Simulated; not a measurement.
Run report: MoSe$_{2}$, band-structure calculation

The run: band-structure calculation of MoSe$_{2}$ (P6₃/mmc, 6 atoms in the cell). Method and program: DFT, r2SCAN with spin-orbit coupling, plane waves, PAW.

The structure was built on a prototype by a generator. The geometry comes from this level: r2scan-rvv10 (a point of a series of strains). It belongs to a series of runs on one base structure; here: hydrostatic strain -3.0%.

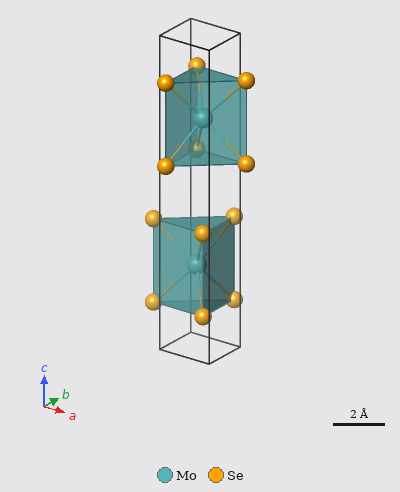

Fig. 1: The structure as given in the input (polyhedral view of the cell of the calculation, seen slightly off an axis; polyhedra are completed across the faces of the cell). An atom can appear more than once, as a periodic image.

### Summary

| quantity | value |
| --- | --- |
| outcome | converged |
| space group (tolerance 0.01 Å) | P6₃/mmc (194) |
| electrons treated | 92 |
| free energy | −31827.2512 eV |
| Fermi energy | 13.900 eV |
| gap on the k-point mesh | 0.90 eV |
| net moment of the cell | 0.00 μB |
| integrated absolute moment | 0.00 μB |
| pressure | 8.33 GPa |
| largest force (length of the vector) | 0.042 eV/Å |
| hardware | 1 × NVIDIA H100 80GB HBM3, 2 threads of AMD EPYC (Zen 3), 1656 GiB of memory available, shared host |
| wall time | 14 s (CPU time 21 s) |
| peak memory | 1.6 GiB |

### Input file
```yaml
crystal:
  lattice:
    - [3.2062348642, 0.0, 0.0]
    - [-1.6031174321, 2.7766808429, 0.0]
    - [0.0, 0.0, 12.6951960959]
  atoms:
    - { symbol: Mo, position: [0.3333333333, 0.6666666667, 0.25] }
    - { symbol: Mo, position: [0.6666666667, 0.3333333333, 0.75] }
    - { symbol: Se, position: [0.6666666667, 0.3333333333, 0.3826415807] }
    - { symbol: Se, position: [0.6666666667, 0.3333333333, 0.1173584193] }
    - { symbol: Se, position: [0.3333333333, 0.6666666667, 0.8826415807] }
    - { symbol: Se, position: [0.3333333333, 0.6666666667, 0.6173584193] }
kpoints:
  mp_grid: { grid: [12, 12, 2] }
  band_path:
    path:
      - [0.0, 0.0, 0.0]
      - [0.5, 0.0, 0.0]
      - [0.3333333333, 0.3333333333, 0.0]
      - [0.0, 0.0, 0.5]
      - [0.5, 0.0, 0.5]
      - [0.3333333333, 0.3333333333, 0.5]
      - [0.184896, 0.184896, 0.0]
    npoints: 1
hamiltonian:
  xc: r2scan
scf:
  occupations: { method: fermi_dirac, width: 0.02 }
  n_extra_bands: 10
magnetization:
  noncollinear: true
  spin_orbit: true
output:
  forces: true
  stress: true
  eigenvalues: true
  write_density: true
  write_potential: true
  elf: true
  volumetric_format: npy
```

### The program's output
```
scf.n_extra_bands = 10 over 92 filled bands (N_el = 92.0): the run solves 102 bands
Engine: dft, x86_64-unknown-linux-gnu
Pseudopotentials: kind: paw_fr
Pseudopotential: Mo, paw_fr, valence charge 14, recommended cutoff 500 eV (meta_gga), Mo.paw#standard-fr
Pseudopotential: Se, paw_fr, valence charge 16, recommended cutoff 500 eV (meta_gga), Se.paw#standard-fr
Functional definition: r2SCAN
  parameter k0 = 0.174
  parameter k1 = 0.065
  parameter a1 = 4.9479
  exchange = r2scan_x(k0 = k0, k1 = k1, a1 = a1)
  correlation = r2scan_c
non-collinear run that drives no moment, with spin-orbit: no starting moment large enough to seed its density (crystal.atoms[].spin), no starting occupations that ask for one, no magnetisation constraint and no magnetic field, so the semilocal B_xc is pinned to zero
Crystal: 6 atoms, lattice volume = 113.021 Å³
Basis set: ecut = 500 eV, 2837 PW (Γ), exchange–correlation on 96×96×384 points (64 copies of the dense FFT grid, shifted against one another)
Bands: 102, of which v1, the nominal top of the filled ones, is band 92 counted from 1 (91 counted from 0)
Symmetry: 24 space group operations + 24 with time reversal
Magnetic group: BNS 194.264 (UNI 1494), of the structure as read, at distance tolerance 4.8e-5 Å
k-points: 38 of 288
Projection manifold: j_resolved (fully-relativistic pseudo-atomic orbitals)
Non-local potential: Mo, projectors of the file, l = 0: 3, l = 1: 4, l = 2: 4, l = 3: 2
Non-local potential: Se, projectors of the file, l = 0: 2, l = 1: 4, l = 2: 6, l = 3: 2
PAW form: soft (Blöchl's): semilocal exchange-correlation on the pseudo side does not see the compensation charge
PAW frozen core: Mo, regenerated for the run's functional (the file was generated under x = pbe(κ = 0.804, μ = 0.2195149727645171), c = pbe(β = 0.06672455060314922))
PAW frozen core: Se, regenerated for the run's functional (the file was generated under x = pbe(κ = 0.804, μ = 0.2195149727645171), c = pbe(β = 0.06672455060314922))
PAW one-centre angular grid: Mo, 590 points (default); XC on 224 Gauss nodes
PAW one-centre angular grid: Se, 590 points (default); XC on 265 of its mesh's 2701 points in the sphere
Initial density: superposition of atomic densities (chi_scale 0.1, normalization cell, long waves kept (reshape's long-wave potential 0.08 eV rms))
Initial wavefunctions: pseudopotential atomic-orbital guess
Functional: x = r2scan, c = r2scan; τ floored in thin density (d = 2e-4 eV/Å³)
SCF iter   1: F=—  HF=-31828.217033 eV  |F-HF|=—  |Δ(HF+E_count)|=         —  Δρ=4.25e-2  dr2=5.23e0  dr2_τ=1.35e-2  dr2_m=0.00e0 (ungated)  ethr=3.10e-3  |M|=0.00e0 ∫|m|=0.00e0 μB  |m|>n=0.0e0 m-floor=0.0e0 τ_xc=0.0e0  β_m=0.30  ⟨swp⟩=5.6  Hψ=8379  notcnv=0
preconditioner: auto → Resta (q_TF=auto, 2.636 Å⁻¹)  ε∞=7.9  [insulator: Δε(μ)=0.751 eV  Ē_g=7.957 eV  σ=0.020 eV  W_gap=1.00  n_scr=40 (ndim 8)  ℏωp=21.0 eV  f_vac=0.008  D(μ)=0.00/eV (n_scr^D=0)  ε∞_Penn≈7.9]
spin=Noncollinear: Resta preconditioning applied to the charge; magnetization (m_x, m_y, m_z) channels mix plain (no charge-response kernel on spin).
SCF iter   2: F=—  HF=-31827.739442 eV  |F-HF|=—  |Δ(HF+E_count)|=   4.78e-1  Δρ=3.34e-2  dr2=2.81e0  dr2_τ=5.75e-3  dr2_m=0.00e0 (ungated)  ethr=3.10e-3  |M|=0.00e0 ∫|m|=0.00e0 μB  |m|>n=0.0e0 m-floor=0.0e0 τ_xc=0.0e0  β_m=0.65  ⟨swp⟩=2.0  Hψ=2480  notcnv=0  defer=132
SCF iter   3: F=—  HF=-31827.271474 eV  |F-HF|=—  |Δ(HF+E_count)|=   4.68e-1  Δρ=8.45e-3  dr2=2.57e-1  dr2_τ=5.76e-3  dr2_m=0.00e0 (ungated)  ethr=3.06e-3  |M|=0.00e0 ∫|m|=0.00e0 μB  |m|>n=0.0e0 m-floor=0.0e0 τ_xc=0.0e0  β_m=0.62  ⟨swp⟩=2.1  Hψ=2688  notcnv=0  defer=132
SCF iter   4: F=—  HF=-31827.248238 eV  |F-HF|=—  |Δ(HF+E_count)|=   2.32e-2  Δρ=4.24e-3  dr2=2.55e-2  dr2_τ=1.65e-4  dr2_m=0.00e0 (ungated)  ethr=2.79e-4  |M|=0.00e0 ∫|m|=0.00e0 μB  |m|>n=0.0e0 m-floor=0.0e0 τ_xc=0.0e0  β_m=0.81  ⟨swp⟩=2.1  Hψ=2515  notcnv=0  defer=130
SCF iter   5: F=—  HF=-31827.251137 eV  |F-HF|=—  |Δ(HF+E_count)|=   2.90e-3  Δρ=1.25e-3  dr2=3.32e-3  dr2_τ=6.14e-5  dr2_m=0.00e0 (ungated)  ethr=2.77e-5  |M|=0.00e0 ∫|m|=0.00e0 μB  |m|>n=0.0e0 m-floor=0.0e0 τ_xc=0.0e0  β_m=0.81  ⟨swp⟩=2.0  Hψ=2708  notcnv=0  defer=130
SCF iter   6: F=—  HF=-31827.251256 eV  |F-HF|=—  |Δ(HF+E_count)|=   1.19e-4  Δρ=5.81e-4  dr2=4.69e-4  dr2_τ=2.92e-6  dr2_m=0.00e0 (ungated)  ethr=3.61e-6  |M|=0.00e0 ∫|m|=0.00e0 μB  |m|>n=0.0e0 m-floor=0.0e0 τ_xc=0.0e0  β_m=0.80  ⟨swp⟩=2.0  Hψ=3668  notcnv=0  defer=130
SCF iter   7: F=—  HF=-31827.251283 eV  |F-HF|=—  |Δ(HF+E_count)|=   2.66e-5  Δρ=2.29e-4  dr2=6.32e-5  dr2_τ=8.88e-7  dr2_m=0.00e0 (ungated)  ethr=5.10e-7  |M|=0.00e0 ∫|m|=0.00e0 μB  |m|>n=0.0e0 m-floor=0.0e0 τ_xc=0.0e0  β_m=0.90  ⟨swp⟩=2.0  Hψ=3541  notcnv=0  defer=130
SCF iter   8: F=—  HF=-31827.251160 eV  |F-HF|=—  |Δ(HF+E_count)|=   1.23e-4  Δρ=4.80e-5  dr2=2.74e-6  dr2_τ=2.61e-8  dr2_m=0.00e0 (ungated)  ethr=6.86e-8  |M|=0.00e0 ∫|m|=0.00e0 μB  |m|>n=0.0e0 m-floor=0.0e0 τ_xc=0.0e0  β_m=0.95  ⟨swp⟩=2.0  Hψ=2559  notcnv=0  defer=130
SCF iter   9: F=—  HF=-31827.251162 eV  |F-HF|=—  |Δ(HF+E_count)|=   2.23e-6  Δρ=1.32e-5  dr2=2.34e-7  dr2_τ=1.37e-9  dr2_m=0.00e0 (ungated)  ethr=2.98e-9  |M|=0.00e0 ∫|m|=0.00e0 μB  |m|>n=0.0e0 m-floor=0.0e0 τ_xc=0.0e0  β_m=0.97  ⟨swp⟩=3.0  Hψ=3541  notcnv=0  defer=130
SCF iter  10: F=-31827.251162 eV  HF=-31827.251162 eV  |F-HF|=2.11e-9  |Δ(HF+E_count)|=   1.78e-7  Δρ=2.41e-6  dr2=4.69e-9  dr2_τ=3.55e-11  dr2_m=0.00e0 (ungated)  ethr=1.09e-10  |M|=0.00e0 ∫|m|=0.00e0 μB  |m|>n=0.0e0 m-floor=0.0e0 τ_xc=0.0e0  ⟨swp⟩=16.9  Hψ=19532  notcnv=0
SCF 1 converged in 10 iterations: F = -31827.251162 eV  dr2 = 4.69e-9
  greatest PAW one-centre occupation: 0.999 electrons in one spin orbital (limit 2), on the Se atom at site 2 (counted from 0), in its partial waves of l = 2
```

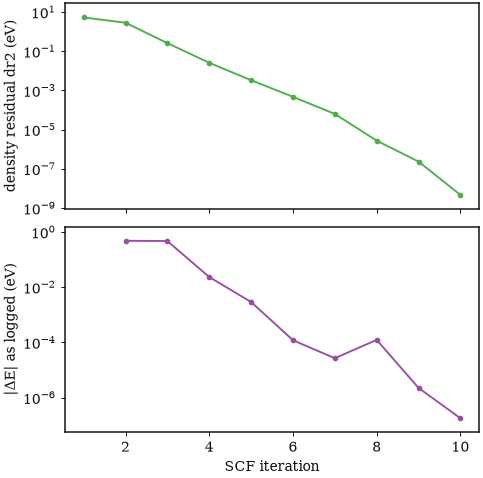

Fig. 2: Convergence of the self-consistent field: density residual dr2 and size of the energy change against the SCF iteration. The residual falls at every step.

```
NSCF: frozen V_eff on 7 k-points
SCF converged after 10 iterations
Magnetization: |M| = 0.0000 μB,  M = (+0.0000, +0.0000, +0.0000) μB
Absolute magnetization: 0.0000 μB (∫|m|)
  site 0: m = (+0.0000, +0.0000, +0.0000) μB, |m| = 0.0000 μB  (R = 1.03 Å)
  site 1: m = (+0.0000, +0.0000, +0.0000) μB, |m| = 0.0000 μB  (R = 1.03 Å)
  site 2: m = (+0.0000, +0.0000, +0.0000) μB, |m| = 0.0000 μB  (R = 1.03 Å)
  site 3: m = (+0.0000, +0.0000, +0.0000) μB, |m| = 0.0000 μB  (R = 1.03 Å)
  site 4: m = (+0.0000, +0.0000, +0.0000) μB, |m| = 0.0000 μB  (R = 1.03 Å)
  site 5: m = (+0.0000, +0.0000, +0.0000) μB, |m| = 0.0000 μB  (R = 1.03 Å)
Free energy (F): -31827.251162 eV
Harris-Foulkes:  -31827.251162 eV  (|F-HF|=2.11e-9)
Internal energy: -31827.251162 eV  (E = F + TS)
E sigma→0 (E₀):  -31827.251162 eV
Fermi energy:    13.899503 eV
--- Per-component energies (eV) ---
  E_band       = -1598.753258
  E_kinetic    = 1366.225592
  E_local      = -11146.823223  (includes V_loc(G=0)·N_el)
  E_nonlocal   = -2094.949321
  E_hartree    = 5313.464127
  E_xc         = -755.434550
  E_vxc        = -942.486521  (∫ρ·V_xc dr)
  E_paw        = -14110.729568  (= ΣΔE_a)
  E_vpaw       = 537.772572  (= ΣTr[D̂ρ^β])
  E_aug_tail   = -0.000808  (compensation charges beyond the density's cutoff)
  E_vtau       = 54.578319  (kinetic-family band-sum trace: ∫τ·v_τ [+ j·A + Jᵃ·Aᵃ] dr)
  E_ewald      = -10391.569796
  E_core_change = -7.433615  (= ΣΔE_core)
  E_smearing   = -0.000000  (= −TS)
  E_closure    = 0.000000  (closes the sum)
  Σ components = -31827.251162   (vs F -31827.251162, Δ=0.00e0)
--- Forces (eV/Å), atoms counted from 1 ---
  atom   1  Mo     0.00000000     0.00000000     0.00000000
  atom   2  Mo     0.00000000    -0.00000000     0.00000000
  atom   3  Se    -0.00000000    -0.00000000    -0.04172247
  atom   4  Se     0.00000000    -0.00000000     0.04172247
  atom   5  Se    -0.00000000     0.00000000    -0.04172247
  atom   6  Se     0.00000000     0.00000000     0.04172247
  max |Σ_I F_I| component: 1.39e-17 eV/Å
--- Stress (GPa, compression-positive) ---
       10.135729      -0.000000       0.000000
        0.000000      10.135729       0.000000
        0.000000       0.000000       4.718675
  P = ⅓ Tr σ = 8.3300 GPa (83.300 kbar)
--- Band table (eV; the first three rows and the last of 38) ---
  k-point 0: bands = ["-49.5605", "-49.5605", "-49.5605", "-49.5605", "-35.6766", "-35.6766", "-35.6765", "-35.6765", "-35.6763", "-35.6763", "-35.6763", "-35.6763", "-35.6423", "-35.6423", "-35.6422", "-35.6422", "-35.6418", "-35.6418", "-35.6417", "-35.6417", "-34.7884", "-34.7884", "-34.7884", "-34.7884", "-34.7879", "-34.7879", "-34.7879", "-34.7879", "-34.7601", "-34.7601", "-34.7596", "-34.7596", "-34.7591", "-34.7591", "-34.7586", "-34.7586", "-34.7439", "-34.7439", "-34.7433", "-34.7433", "-34.7430", "-34.7430", "-34.7424", "-34.7424", "-24.5581", "-24.5581", "-24.5581", "-24.5581", "-22.1822", "-22.1822", "-22.1821", "-22.1821", "-21.9837", "-21.9837", "-21.9837", "-21.9837", "-2.3117", "-2.3117", "-1.8932", "-1.8932", "-1.3398", "-1.3398", "-0.7226", "-0.7226", "6.4142", "6.4142", "7.8405", "7.8405", "9.5367", "9.5367", "10.9411", "10.9411", "10.9595", "10.9595", "10.9604", "10.9604", "10.9648", "10.9648", "11.8633", "11.8633", "11.9827", "11.9827", "12.1176", "12.1176", "12.1439", "12.1439", "12.1812", "12.1812", "12.6131", "12.6131", "13.4663", "13.4663", "16.2061", "16.2061", "16.3029", "16.3029", "16.3447", "16.3447", "16.4671", "16.4671", "16.5761", "16.5761"]
  k-point 1: bands = ["-49.5605", "-49.5605", "-49.5605", "-49.5605", "-35.6766", "-35.6766", "-35.6766", "-35.6766", "-35.6763", "-35.6763", "-35.6763", "-35.6763", "-35.6423", "-35.6423", "-35.6423", "-35.6423", "-35.6417", "-35.6417", "-35.6417", "-35.6417", "-34.7884", "-34.7884", "-34.7884", "-34.7884", "-34.7879", "-34.7879", "-34.7879", "-34.7879", "-34.7599", "-34.7599", "-34.7599", "-34.7599", "-34.7588", "-34.7588", "-34.7588", "-34.7588", "-34.7436", "-34.7436", "-34.7436", "-34.7436", "-34.7426", "-34.7426", "-34.7426", "-34.7426", "-24.5581", "-24.5581", "-24.5581", "-24.5581", "-22.1822", "-22.1822", "-22.1822", "-22.1822", "-21.9837", "-21.9837", "-21.9837", "-21.9837", "-2.1560", "-2.1560", "-2.1560", "-2.1560", "-0.9810", "-0.9810", "-0.9810", "-0.9810", "6.9650", "6.9650", "6.9650", "6.9650", "10.7186", "10.7186", "10.7186", "10.7186", "10.9506", "10.9506", "10.9506", "10.9506", "11.0033", "11.0033", "11.0033", "11.0033", "11.9527", "11.9527", "11.9527", "11.9527", "12.1494", "12.1494", "12.1494", "12.1494", "13.2480", "13.2480", "13.2480", "13.2480", "16.2240", "16.2240", "16.2240", "16.2240", "16.4857", "16.4857", "16.4857", "16.4857", "16.5129", "16.5129"]
  k-point 2: bands = ["-49.5580", "-49.5580", "-49.5580", "-49.5580", "-35.6764", "-35.6764", "-35.6764", "-35.6764", "-35.6762", "-35.6762", "-35.6761", "-35.6761", "-35.6423", "-35.6423", "-35.6422", "-35.6422", "-35.6418", "-35.6418", "-35.6416", "-35.6416", "-34.7881", "-34.7881", "-34.7881", "-34.7881", "-34.7877", "-34.7877", "-34.7877", "-34.7877", "-34.7601", "-34.7601", "-34.7596", "-34.7596", "-34.7592", "-34.7592", "-34.7587", "-34.7587", "-34.7438", "-34.7438", "-34.7432", "-34.7432", "-34.7428", "-34.7428", "-34.7423", "-34.7423", "-24.5644", "-24.5644", "-24.5644", "-24.5644", "-22.1849", "-22.1849", "-22.1848", "-22.1848", "-22.0003", "-22.0003", "-22.0003", "-22.0003", "-2.1980", "-2.1980", "-1.7817", "-1.7817", "-1.2689", "-1.2689", "-0.6662", "-0.6662", "6.5494", "6.5494", "7.9744", "7.9744", "9.4350", "9.4350", "10.6673", "10.6673", "10.6990", "10.6990", "11.0514", "11.0514", "11.0775", "11.0775", "11.4698", "11.4698", "11.8237", "11.8237", "11.8696", "11.8696", "12.0828", "12.0828", "12.1401", "12.1401", "12.8457", "12.8457", "13.3015", "13.3015", "16.0937", "16.0937", "16.1194", "16.1194", "16.1320", "16.1320", "16.2075", "16.2075", "16.3387", "16.3387"]
  k-point 37: bands = ["-49.5184", "-49.5184", "-49.5184", "-49.5184", "-35.6747", "-35.6747", "-35.6735", "-35.6735", "-35.6734", "-35.6734", "-35.6730", "-35.6730", "-35.6426", "-35.6426", "-35.6419", "-35.6419", "-35.6418", "-35.6418", "-35.6402", "-35.6402", "-34.7850", "-34.7850", "-34.7838", "-34.7838", "-34.7837", "-34.7837", "-34.7836", "-34.7836", "-34.7620", "-34.7620", "-34.7605", "-34.7605", "-34.7596", "-34.7596", "-34.7586", "-34.7586", "-34.7427", "-34.7427", "-34.7421", "-34.7421", "-34.7412", "-34.7412", "-34.7401", "-34.7401", "-24.6825", "-24.6825", "-24.6588", "-24.6588", "-22.2839", "-22.2839", "-22.2365", "-22.2365", "-22.2182", "-22.2182", "-22.2023", "-22.2023", "0.3864", "0.3864", "0.3896", "0.3896", "0.3910", "0.3910", "0.4416", "0.4416", "7.4341", "7.4341", "7.5556", "7.5556", "7.9136", "7.9136", "8.0713", "8.0713", "8.6741", "8.6741", "8.7523", "8.7523", "8.9810", "8.9810", "9.0819", "9.0819", "10.0600", "10.0600", "10.2031", "10.2031", "10.5750", "10.5750", "10.6055", "10.6055", "12.9975", "12.9975", "13.1717", "13.1717", "15.0146", "15.0146", "15.0368", "15.0368", "15.6767", "15.6767", "15.6860", "15.6860", "16.5058", "16.5058"]
```

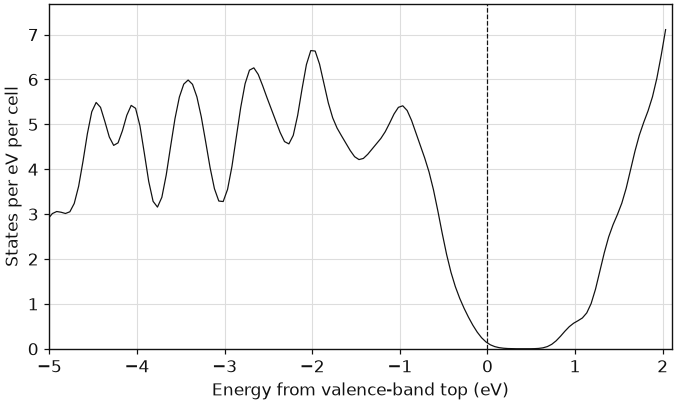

Fig. 3: Density of states (the curve is built from the levels of the k mesh with Gaussians 0.3 eV wide, which also blur the band edges), with energies from the valence-band top. There is a gap of 0.90 eV on the k-point mesh. The curves stop near 1.6 eV above the Fermi level, where the computed bands end. Small ripples come from the finite k-point mesh.

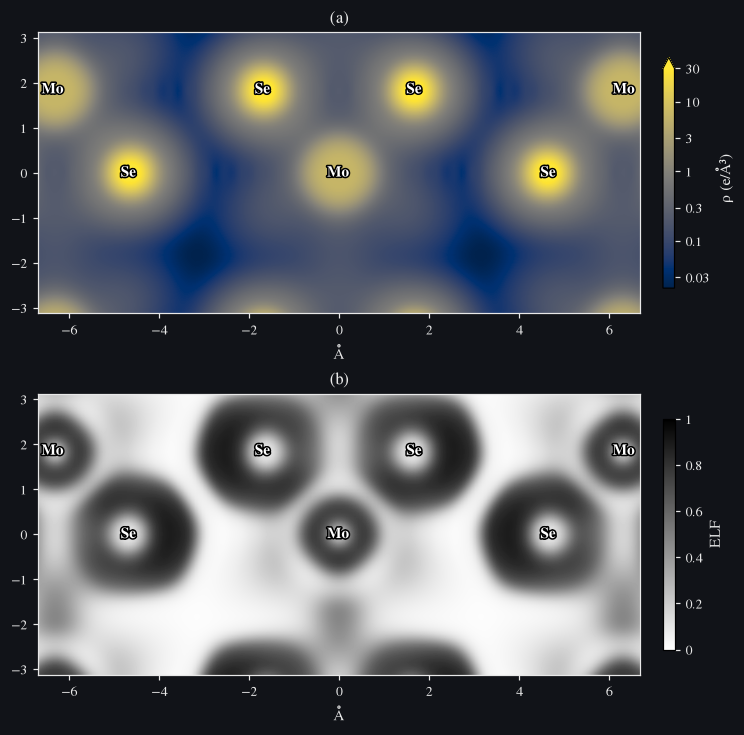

Fig. 4: (a) valence electron density; (b) electron localisation function on the (110) plane of the conventional cell. The section cuts through Mo and Se sites. Mo–Se (2.50 Å): ρ at the midpoint is about 0.56 e/Å³; the ELF is about 0.50 at the midpoint. Away from the nuclei the density in this plane falls to 0.02 e/Å³ at its lowest. The strong features right at Mo lie inside the PAW spheres (semicore, d or f shells) and say nothing about bonding. The plotted fields are those of the smooth pseudo-waves, so they aren't physical inside the PAW spheres.
